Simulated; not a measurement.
**C16H (charge +1): nudged elastic band (part 1 of 3)**

System: C16H (defect cell, 17 atoms in the cell, total charge +1).
Method: DFT PBE-D3(BJ), scalar-relativistic, plane waves, PAW, no spin polarisation.

It belongs to a series of runs on one base structure; here: band between the two ends. Figures and captions count atoms from 1; the log counts them from 0 in places.

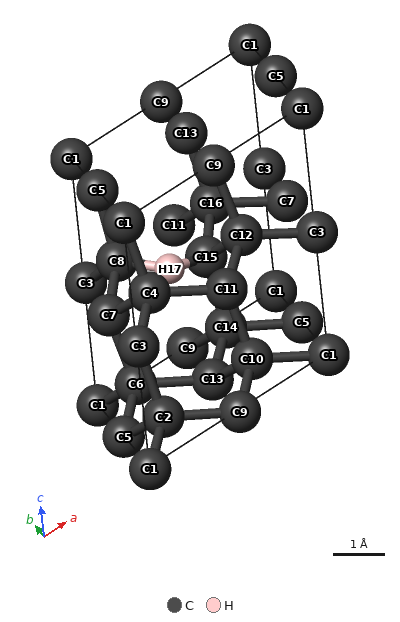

Figure 1. The starting structure (ball-and-stick view of the cell of the calculation, seen slightly off an axis; atoms are numbered from 1 in the order of the input).

**Key numbers**

```tsv
quantity	value
outcome	converged
highest image above the start	0.043 eV
highest image above the end	0.043 eV
electrons treated	64
hardware	1 thread of Intel Xeon (Sapphire Rapids), 16 GiB of memory available, shared host
wall time	8.2 min
peak memory	0.54 GiB
```

**Input file**
```yaml
crystal:
  lattice:
    - [0.0, 3.57, 3.57]
    - [3.57, 0.0, 3.57]
    - [3.57, 3.57, 0.0]
  atoms:
    - { symbol: C, position: [0.00257081, -0.00110718, -0.01032654] }
    - { symbol: C, position: [0.1312756, 0.1231447, 0.11051092] }
    - { symbol: C, position: [0.01001705, -0.00110724, 0.4839476] }
    - { symbol: C, position: [0.12720253, 0.12213138, 0.61616805] }
    - { symbol: C, position: [0.0014768, 0.49871383, -0.00739682] }
    - { symbol: C, position: [0.12524111, 0.62576477, 0.11574815] }
    - { symbol: C, position: [-0.00932063, 0.50013588, 0.49016524] }
    - { symbol: C, position: [0.09728067, 0.63574633, 0.62700877] }
    - { symbol: C, position: [0.50590094, -0.0011457, -0.01110013] }
    - { symbol: C, position: [0.62857629, 0.12320739, 0.11499762] }
    - { symbol: C, position: [0.50388914, -0.00239021, 0.48851958] }
    - { symbol: C, position: [0.64032423, 0.1131484, 0.6145368] }
    - { symbol: C, position: [0.49987043, 0.49703424, -0.00584351] }
    - { symbol: C, position: [0.6297918, 0.62488505, 0.11199311] }
    - { symbol: C, position: [0.53389786, 0.49198571, 0.47771057] }
    - { symbol: C, position: [0.62103566, 0.62497451, 0.62074725] }
    - { symbol: H, position: [0.31539299, 0.41288473, 0.55110103] }
total_charge: 1
basis:
  ecutwfc: 420.0
kpoints:
  mp_grid: { grid: [3, 3, 3] }
hamiltonian:
  xc: pbe
  dispersion: d3bj
scf:
  occupations: { method: gaussian, width: 0.02 }
  lower_state_search: "off"
neb:
  images: 5
  f_tol: 0.05
  initial_path: linear
  max_iterations: 80
  final_atoms:
    - { symbol: C, position: [0.00908756, -0.00986438, -0.00263001] }
    - { symbol: C, position: [0.13515459, 0.10568164, 0.13380949] }
    - { symbol: C, position: [0.00450667, -0.00856387, 0.50345821] }
    - { symbol: C, position: [0.13676577, 0.11460833, 0.62071112] }
    - { symbol: C, position: [-0.00163943, 0.48444467, 0.02753432] }
    - { symbol: C, position: [0.14135007, 0.61743195, 0.11459734] }
    - { symbol: C, position: [0.01070841, 0.49267982, 0.48417102] }
    - { symbol: C, position: [0.14756071, 0.62839675, 0.59059893] }
    - { symbol: C, position: [0.5095449, -0.00864651, -0.00064468] }
    - { symbol: C, position: [0.63561683, 0.11567226, 0.12203408] }
    - { symbol: C, position: [0.51024873, -0.00864787, 0.4960598] }
    - { symbol: C, position: [0.63106764, 0.11565235, 0.62472934] }
    - { symbol: C, position: [0.51479023, 0.48946917, -0.00660515] }
    - { symbol: C, position: [0.63268058, 0.61732357, 0.1233136] }
    - { symbol: C, position: [0.51309191, 0.49127986, 0.49493445] }
    - { symbol: C, position: [0.63631436, 0.61825424, 0.61874245] }
    - { symbol: H, position: [0.07171076, 0.40560486, 0.8088687] }
  order_check: true
```

Launch command:
```bash
dft run input.yaml --threads 1 --pin off --max-ram 3072MiB --backend cpu --events-out ev --progress --plain --runs-dir out
```

**Log**
```
Warning: neb: disabling space-group detection — the band's intermediate images generally break the endpoint symmetry, so no spatial operation reduces the k-mesh or symmetrises the density, except that a semilocal band can use its path's symmetry ahead of convergence; time reversal is kept, so that k and −k are solved as one point where they differ and the mesh holds both, and exact exchange and, on two spinor components, a DFT+U term hold to it where the run has them: on two components no moment then forms, and a state that bears one, which a typed moment (crystal.atoms[].spin; refused beside efield: under a hybrid functional) reaches, can lie lower, under hf by electronvolts; crystal.symmetry.detect: false (a key that needs symmetry detection or time reversal refuses this as the deck is read) with time_reversal: false beside it drops time reversal too
Engine: dft, x86_64-unknown-linux-gnu
Pseudopotentials: kind: paw
Pseudopotential: C, paw, valence charge 4, recommended cutoff 420 eV (normal), C.paw
Pseudopotential: H, paw, valence charge 1, recommended cutoff 420 eV (normal), H.paw
Functional definition: PBE
  parameter kappa = 0.804
  parameter beta = 0.06672455060314922
  exchange = pbe_x(kappa = kappa, mu = beta*pi^2/3)
  correlation = pbe_c(beta = beta)
NEB image 0
Crystal: 17 atoms, lattice volume = 90.999 Å³
Basis set: ecut = 420 eV, 1807 PW (Γ), exchange–correlation on 72×72×72 points (8 copies of the dense FFT grid, shifted against one another)
Bands: 49, of which v1, the nominal top of the filled ones, is band 32 counted from 1 (31 counted from 0)
Symmetry: 1 space group operations
k-points: 14 of 27 (time reversal used)
Non-local potential: C, projectors of the file, l = 0: 2, l = 1: 2, l = 2: 1
Non-local potential: H, projectors of the file, l = 0: 2, l = 1: 1
PAW form: soft (Blöchl's): semilocal exchange-correlation on the pseudo side does not see the compensation charge
PAW one-centre angular grid: C, 110 points (default); XC on 64 Gauss nodes
PAW one-centre angular grid: H, 110 points (default); XC on 64 Gauss nodes
Initial density: superposition of atomic densities (neutral atoms scaled as one to the charged cell's electrons: chi_scale 0, normalization atom), corrected by the library's trained network
Initial wavefunctions: pseudopotential atomic-orbital guess
Functional: x = pbe(κ = 0.804, μ = 0.2195149727645171), c = pbe(β = 0.06672455060314922)
SCF iter   1: F=—  HF=-4042.095092 eV  |F-HF|=—  |Δ(HF+E_count)|=         —  Δρ=1.48e-2  dr2=2.90e-1  ethr=1.77e-3  ⟨swp⟩=7.0  Hψ=3021  notcnv=0  defer=77
preconditioner: auto → Resta (q_TF=auto, 2.573 Å⁻¹)  ε∞=4.3  [insulator: Δε(μ)=2.965 eV  Ē_g=17.049 eV  σ=0.020 eV  W_gap=1.00  n_scr=26 (ndim 8)  ℏωp=31.1 eV  f_vac=0.000  D(μ)=0.00/eV (n_scr^D=0)  ε∞_Penn≈4.3]
SCF iter   2: F=—  HF=-4042.014181 eV  |F-HF|=—  |Δ(HF+E_count)|=   8.09e-2  Δρ=7.72e-3  dr2=6.49e-2  ethr=4.54e-4  ⟨swp⟩=2.6  Hψ=1082  notcnv=0  defer=165
SCF iter   3: F=—  HF=-4041.990784 eV  |F-HF|=—  |Δ(HF+E_count)|=   2.34e-2  Δρ=1.64e-3  dr2=1.85e-3  ethr=1.01e-4  ⟨swp⟩=3.0  Hψ=1036  notcnv=0  defer=165
SCF iter   4: F=—  HF=-4041.990338 eV  |F-HF|=—  |Δ(HF+E_count)|=   4.46e-4  Δρ=3.42e-4  dr2=1.04e-4  ethr=2.89e-6  ⟨swp⟩=2.0  Hψ=1000  notcnv=0  defer=165
SCF iter   5: F=—  HF=-4041.990327 eV  |F-HF|=—  |Δ(HF+E_count)|=   1.19e-5  Δρ=1.05e-4  dr2=8.37e-6  ethr=1.62e-7  ⟨swp⟩=2.0  Hψ=843  notcnv=0  defer=165
SCF iter   6: F=—  HF=-4041.990332 eV  |F-HF|=—  |Δ(HF+E_count)|=   5.53e-6  Δρ=2.53e-5  dr2=4.47e-7  ethr=1.31e-8  ⟨swp⟩=2.2  Hψ=1061  notcnv=0  defer=165
SCF iter   7: F=-4041.990332 eV  HF=-4041.990332 eV  |F-HF|=8.82e-9  |Δ(HF+E_count)|=   1.04e-7  Δρ=5.51e-6  dr2=1.60e-8  ethr=1.56e-10  ⟨swp⟩=4.8  Hψ=2092  notcnv=0
SCF 1 converged in 7 iterations: F = -4041.990332 eV  dr2 = 1.60e-8
  greatest PAW one-centre occupation: 0.655 electrons in one spin orbital (limit 2), on the C atom at site 7 (counted from 0), in its partial waves of l = 0
NSCF: frozen V_eff on 14 k-points
NEB image 6
SCF iter   1: F=—  HF=-4042.095295 eV  |F-HF|=—  |Δ(HF+E_count)|=         —  Δρ=1.49e-2  dr2=2.91e-1  ethr=1.77e-3  ⟨swp⟩=7.2  Hψ=3016  notcnv=0  defer=71
preconditioner: auto → Resta (q_TF=auto, 2.573 Å⁻¹)  ε∞=4.3  [insulator: Δε(μ)=2.954 eV  Ē_g=17.049 eV  σ=0.020 eV  W_gap=1.00  n_scr=26 (ndim 8)  ℏωp=31.1 eV  f_vac=0.000  D(μ)=0.00/eV (n_scr^D=0)  ε∞_Penn≈4.3]
SCF iter   2: F=—  HF=-4042.014243 eV  |F-HF|=—  |Δ(HF+E_count)|=   8.11e-2  Δρ=7.74e-3  dr2=6.51e-2  ethr=4.55e-4  ⟨swp⟩=2.6  Hψ=1082  notcnv=0  defer=165
SCF iter   3: F=—  HF=-4041.990756 eV  |F-HF|=—  |Δ(HF+E_count)|=   2.35e-2  Δρ=1.64e-3  dr2=1.87e-3  ethr=1.02e-4  ⟨swp⟩=2.9  Hψ=1032  notcnv=0  defer=165
SCF iter   4: F=—  HF=-4041.990303 eV  |F-HF|=—  |Δ(HF+E_count)|=   4.53e-4  Δρ=3.47e-4  dr2=1.06e-4  ethr=2.92e-6  ⟨swp⟩=2.0  Hψ=1000  notcnv=0  defer=165
SCF iter   5: F=—  HF=-4041.990294 eV  |F-HF|=—  |Δ(HF+E_count)|=   8.87e-6  Δρ=1.06e-4  dr2=8.58e-6  ethr=1.65e-7  ⟨swp⟩=2.0  Hψ=858  notcnv=0  defer=165
SCF iter   6: F=—  HF=-4041.990293 eV  |F-HF|=—  |Δ(HF+E_count)|=   1.42e-6  Δρ=2.55e-5  dr2=4.47e-7  ethr=1.34e-8  ⟨swp⟩=2.2  Hψ=1067  notcnv=0  defer=165
SCF iter   7: F=-4041.990293 eV  HF=-4041.990293 eV  |F-HF|=9.07e-9  |Δ(HF+E_count)|=   1.16e-7  Δρ=5.48e-6  dr2=1.57e-8  ethr=1.56e-10  ⟨swp⟩=4.5  Hψ=2091  notcnv=0
SCF 2 converged in 7 iterations: F = -4041.990293 eV  dr2 = 1.57e-8
NSCF: frozen V_eff on 14 k-points
NEB end point (image 0): max|allowed force component| = 1.099e-2 eV/Å (the criterion of neb.relax_end_points is 1.000e-2)
NEB end point (image 6): max|allowed force component| = 2.337e-2 eV/Å (the criterion of neb.relax_end_points is 1.000e-2)
NEB image 1
SCF iter   1: F=—  HF=-4041.751151 eV  |F-HF|=—  |Δ(HF+E_count)|=         —  Δρ=1.41e-2  dr2=2.60e-1  ethr=1.77e-3  ⟨swp⟩=6.7  Hψ=3033  notcnv=0  defer=66
preconditioner: auto → Resta (q_TF=auto, 2.573 Å⁻¹)  ε∞=4.3  [insulator: Δε(μ)=2.841 eV  Ē_g=17.055 eV  σ=0.020 eV  W_gap=1.00  n_scr=26 (ndim 8)  ℏωp=31.1 eV  f_vac=0.000  D(μ)=0.00/eV (n_scr^D=0)  ε∞_Penn≈4.3]
SCF iter   2: F=—  HF=-4041.680703 eV  |F-HF|=—  |Δ(HF+E_count)|=   7.04e-2  Δρ=7.32e-3  dr2=5.77e-2  ethr=4.06e-4  ⟨swp⟩=2.6  Hψ=1075  notcnv=0  defer=167
SCF iter   3: F=—  HF=-4041.660628 eV  |F-HF|=—  |Δ(HF+E_count)|=   2.01e-2  Δρ=1.64e-3  dr2=1.86e-3  ethr=9.02e-5  ⟨swp⟩=3.0  Hψ=1016  notcnv=0  defer=167
SCF iter   4: F=—  HF=-4041.660199 eV  |F-HF|=—  |Δ(HF+E_count)|=   4.29e-4  Δρ=3.70e-4  dr2=1.15e-4  ethr=2.91e-6  ⟨swp⟩=2.0  Hψ=992  notcnv=0  defer=167
SCF iter   5: F=—  HF=-4041.660190 eV  |F-HF|=—  |Δ(HF+E_count)|=   8.85e-6  Δρ=1.12e-4  dr2=9.49e-6  ethr=1.79e-7  ⟨swp⟩=2.1  Hψ=875  notcnv=0  defer=167
SCF iter   6: F=—  HF=-4041.660185 eV  |F-HF|=—  |Δ(HF+E_count)|=   5.27e-6  Δρ=2.90e-5  dr2=5.60e-7  ethr=1.48e-8  ⟨swp⟩=2.0  Hψ=1063  notcnv=0  defer=167
SCF iter   7: F=-4041.660185 eV  HF=-4041.660185 eV  |F-HF|=6.66e-9  |Δ(HF+E_count)|=   1.02e-7  Δρ=6.91e-6  dr2=2.65e-8  ethr=1.56e-10  ⟨swp⟩=4.7  Hψ=2098  notcnv=0
SCF 3 converged in 7 iterations: F = -4041.660185 eV  dr2 = 2.65e-8
  greatest PAW one-centre occupation: 0.659 electrons in one spin orbital (limit 2), on the C atom at site 7 (counted from 0), in its partial waves of l = 0
[...]
NEB image 2
preconditioner: auto → Resta (q_TF=auto, 2.573 Å⁻¹)  ε∞=4.3  [insulator: Δε(μ)=2.293 eV  Ē_g=17.045 eV  σ=0.020 eV  W_gap=1.00  n_scr=26 (ndim 8)  ℏωp=31.1 eV  f_vac=0.000  D(μ)=0.00/eV (n_scr^D=0)  ε∞_Penn≈4.3]
  greatest PAW one-centre occupation: 0.666 electrons in one spin orbital (limit 2), on the C atom at site 7 (counted from 0), in its partial waves of l = 0
NEB image 3
preconditioner: auto → Resta (q_TF=auto, 2.573 Å⁻¹)  ε∞=4.3  [insulator: Δε(μ)=1.973 eV  Ē_g=17.038 eV  σ=0.020 eV  W_gap=1.00  n_scr=26 (ndim 8)  ℏωp=31.1 eV  f_vac=0.000  D(μ)=0.00/eV (n_scr^D=0)  ε∞_Penn≈4.3]
  greatest PAW one-centre occupation: 0.669 electrons in one spin orbital (limit 2), on the C atom at site 7 (counted from 0), in its partial waves of l = 0
NEB image 4
preconditioner: auto → Resta (q_TF=auto, 2.573 Å⁻¹)  ε∞=4.3  [insulator: Δε(μ)=2.292 eV  Ē_g=17.045 eV  σ=0.020 eV  W_gap=1.00  n_scr=26 (ndim 8)  ℏωp=31.1 eV  f_vac=0.000  D(μ)=0.00/eV (n_scr^D=0)  ε∞_Penn≈4.3]
NEB image 5
preconditioner: auto → Resta (q_TF=auto, 2.573 Å⁻¹)  ε∞=4.3  [insulator: Δε(μ)=2.837 eV  Ē_g=17.055 eV  σ=0.020 eV  W_gap=1.00  n_scr=26 (ndim 8)  ℏωp=31.1 eV  f_vac=0.000  D(μ)=0.00/eV (n_scr^D=0)  ε∞_Penn≈4.3]
NEB iter   1: max|band force component| = 6.141e0 eV/Å  barrier→ = 1.5378 eV  barrier← = 1.5377 eV  Δτ_max = 0.1105 Å  (49 SCF iters)
NEB image 1
Initial density: handed on by an earlier stage of this run
Initial wavefunctions: those handed on with the density
preconditioner: auto → Resta (q_TF=auto, 2.573 Å⁻¹)  ε∞=4.3  [insulator: Δε(μ)=2.559 eV  Ē_g=17.016 eV  σ=0.020 eV  W_gap=1.00  n_scr=26 (ndim 8)  ℏωp=31.1 eV  f_vac=0.000  D(μ)=0.00/eV (n_scr^D=0)  ε∞_Penn≈4.3]
NEB image 2
preconditioner: auto → Resta (q_TF=auto, 2.573 Å⁻¹)  ε∞=4.4  [insulator: Δε(μ)=2.006 eV  Ē_g=16.997 eV  σ=0.020 eV  W_gap=1.00  n_scr=26 (ndim 8)  ℏωp=31.1 eV  f_vac=0.000  D(μ)=0.00/eV (n_scr^D=0)  ε∞_Penn≈4.4]
  greatest PAW one-centre occupation: 0.653 electrons in one spin orbital (limit 2), on the C atom at site 7 (counted from 0), in its partial waves of l = 0
NEB image 3
preconditioner: auto → Resta (q_TF=auto, 2.573 Å⁻¹)  ε∞=4.4  [insulator: Δε(μ)=1.664 eV  Ē_g=16.987 eV  σ=0.020 eV  W_gap=1.00  n_scr=26 (ndim 8)  ℏωp=31.1 eV  f_vac=0.000  D(μ)=0.00/eV (n_scr^D=0)  ε∞_Penn≈4.4]
  greatest PAW one-centre occupation: 0.652 electrons in one spin orbital (limit 2), on the C atom at site 7 (counted from 0), in its partial waves of l = 0
NEB image 4
NEB image 5
preconditioner: auto → Resta (q_TF=auto, 2.573 Å⁻¹)  ε∞=4.3  [insulator: Δε(μ)=2.556 eV  Ē_g=17.016 eV  σ=0.020 eV  W_gap=1.00  n_scr=26 (ndim 8)  ℏωp=31.1 eV  f_vac=0.000  D(μ)=0.00/eV (n_scr^D=0)  ε∞_Penn≈4.3]
NEB iter   2: max|band force component| = 1.920e0 eV/Å  barrier→ = 0.7248 eV  barrier← = 0.7248 eV  Δτ_max = 0.0581 Å  (31 SCF iters)
[... from here on the SCF iterations and repeated set-up lines of each step are left out, up to the last step ...]
NEB image 1
NEB image 2
NEB image 3
NEB image 4
NEB image 5
NEB iter   3: max|band force component| = 8.313e-1 eV/Å  barrier→ = 0.5719 eV  barrier← = 0.5718 eV  Δτ_max = 0.0452 Å  (30 SCF iters)
NEB image 1
NEB image 2
NEB image 3
NEB image 4
NEB image 5
NEB iter   4: max|band force component| = 3.370e-1 eV/Å  barrier→ = 0.5281 eV  barrier← = 0.5280 eV  CI = image 3  Δτ_max = 0.0393 Å  (30 SCF iters)
NEB image 1
NEB image 2
NEB image 3
NEB image 4
NEB image 5
NEB iter   5: max|band force component| = 3.690e-1 eV/Å  barrier→ = 0.5138 eV  barrier← = 0.5138 eV  CI = image 3  Δτ_max = 0.0196 Å  (26 SCF iters)
NEB image 1
NEB image 2
NEB image 3
NEB image 4
NEB image 5
NEB iter   6: max|band force component| = 4.996e-1 eV/Å  barrier→ = 0.5034 eV  barrier← = 0.5034 eV  CI = image 3  Δτ_max = 0.0392 Å  (25 SCF iters)
NEB image 1
NEB image 2
NEB image 3
NEB image 4
NEB image 5
NEB iter   7: max|band force component| = 6.907e-1 eV/Å  barrier→ = 0.4746 eV  barrier← = 0.4746 eV  CI = image 3  Δτ_max = 0.0393 Å  (26 SCF iters)
NEB image 1
NEB image 2
NEB image 3
NEB image 4
NEB image 5
NEB iter   8: max|band force component| = 8.336e-1 eV/Å  barrier→ = 0.4368 eV  barrier← = 0.4368 eV  CI = image 3  Δτ_max = 0.0785 Å  (27 SCF iters)
NEB image 1
NEB image 2
NEB image 3
NEB image 4
NEB image 5
NEB iter   9: max|band force component| = 1.013e0 eV/Å  barrier→ = 0.3415 eV  barrier← = 0.3415 eV  CI = image 3  Δτ_max = 0.1572 Å  (30 SCF iters)
NEB image 1
NEB image 2
NEB image 3
NEB image 4
NEB image 5
NEB iter  10: max|band force component| = 1.136e0 eV/Å  barrier→ = 0.1400 eV  barrier← = 0.1399 eV  CI = image 3  Δτ_max = 0.1583 Å  (30 SCF iters)
NEB image 1
NEB image 2
NEB image 3
NEB image 4
NEB image 5
NEB iter  11: max|band force component| = 1.980e0 eV/Å  barrier→ = 0.1087 eV  barrier← = 0.1086 eV  CI = image 3  Δτ_max = 0.0707 Å  (30 SCF iters)
NEB image 1
NEB image 2
NEB image 3
NEB image 4
NEB image 5
```
